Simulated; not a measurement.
TlSbS2

Input

```
crystal:
  lattice:
    - [3.8801884551, -0.0174623845, 0.0229840542]
    - [-0.0174623845, 3.9513543138, -0.025685193]
    - [0.0761586068, -0.085108941, 13.1536345673]
  atoms:
    - { symbol: Tl, position: [0.5046769226, -0.0014913928, 0.8986264576] }
    - { symbol: S, position: [0.4833695034, -0.0027352305, 0.1825468621] }
    - { symbol: Tl, position: [0.0046865722, 0.4947637658, 0.1037935848] }
    - { symbol: S, position: [-0.0094364968, 0.4981518504, 0.385059879] }
    - { symbol: Sb, position: [0.5065550282, 0.0016298757, 0.3689094289] }
    - { symbol: S, position: [0.5161610131, -0.0193754193, 0.6126533056] }
    - { symbol: Sb, position: [0.0103025826, 0.5009200678, 0.6314232855] }
    - { symbol: S, position: [0.0146292653, 0.5005101064, 0.8166033442] }
kpoints:
  mp_grid: { grid: [4, 4, 2] }
hamiltonian:
  xc: pbesol
scf:
  occupations: { method: fermi_dirac, width: 0.05 }
relax:
  f_tol: 0.01
  cell: {}
  max_steps: 120
output:
  write_density: true
  write_potential: true
  elf: true
  volumetric_format: npy
```

Run with:

```sh
dft run input.yaml --threads 4 --pin off --max-ram 4608MiB --backend cpu --events-out ev --progress --plain --runs-dir out
```

Below, planes, directions and counts refer to the conventional cell (a = 4.17 Å, b = 3.98 Å, c = 12.28 Å, α = 90.00°, β = 98.55°, γ = 89.99°).

The fields are those of the run's last geometry, not of the input's.

Space group P2₁/m (the run itself found P1); started from the I-III-VI2 or I-V-VI2 ordering on rocksalt lattice prototype, which need not be the ambient phase; changed on purpose from its base cell (shaken).

Level of theory: DFT, PBEsol, plane waves, PAW.

The density is the valence pseudo-density of a PAW calculation; it isn't the true density close to the nuclei.

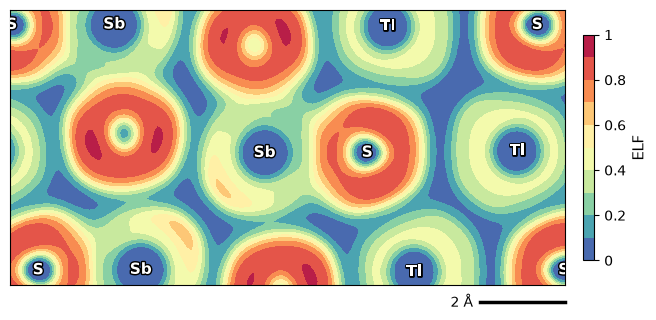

Figure 1. ELF on the (110) plane of the conventional cell.

What do the fields say about this system?

Answer.
- Atoms in the plane: Tl, S and Sb.
- Atoms just off the plane (S, 0.3 Å away) can leave unmarked features too.
- Sb–S (2.40 Å): the ELF peaks at about 0.80 in the valence shell of S, 0.8 Å from its nucleus, and is about 0.60 at the midpoint.
- Tl–S (2.99 Å): the ELF peaks at about 0.90 in the valence shell of S, 0.8 Å from its nucleus, and drops to about 0.20 between the two atoms.
- The ELF also peaks beside S, away from the bonds: lone-pair regions.

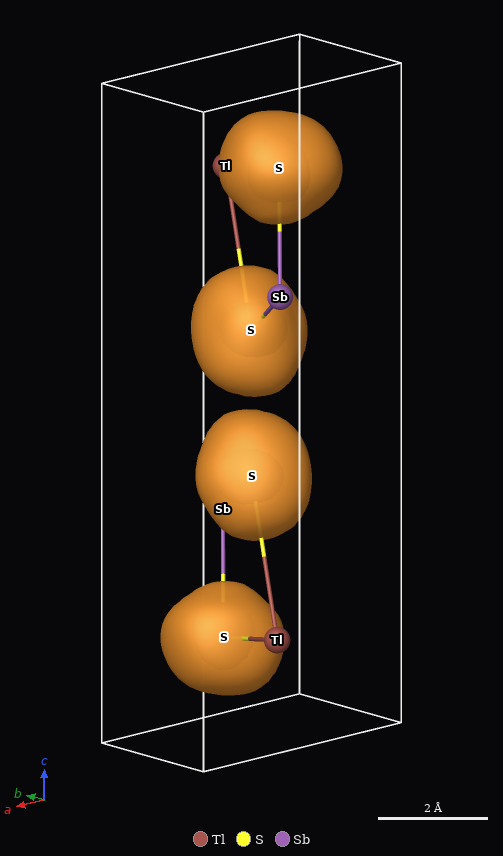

Figure 2. Isosurface of the ELF at 0.75 (orange), seen at an oblique angle. Only the valence region is drawn (cores and ρ < 0.01 e/Å³ removed). Sticks mark near contacts.

Describe the localisation domains.

Answer. At this value the surface marks out four regions wrapped around S (the valence shell of each), counted in one cell of 8 atoms. Regions shared between cells count once.

Does the calculation give a band gap?

Answer. It is gapped, with a Kohn–Sham gap of 0.75 eV at the computed k-points, an upper bound to the gap of this method.

Timing: the PBEsol relaxation behind this (8 atoms in its input) needed 96 s of wall time on 4 threads of Arm Neoverse V1, with a peak memory of 0.6 GiB. The host was shared, so the time is rough. The program was a development build.
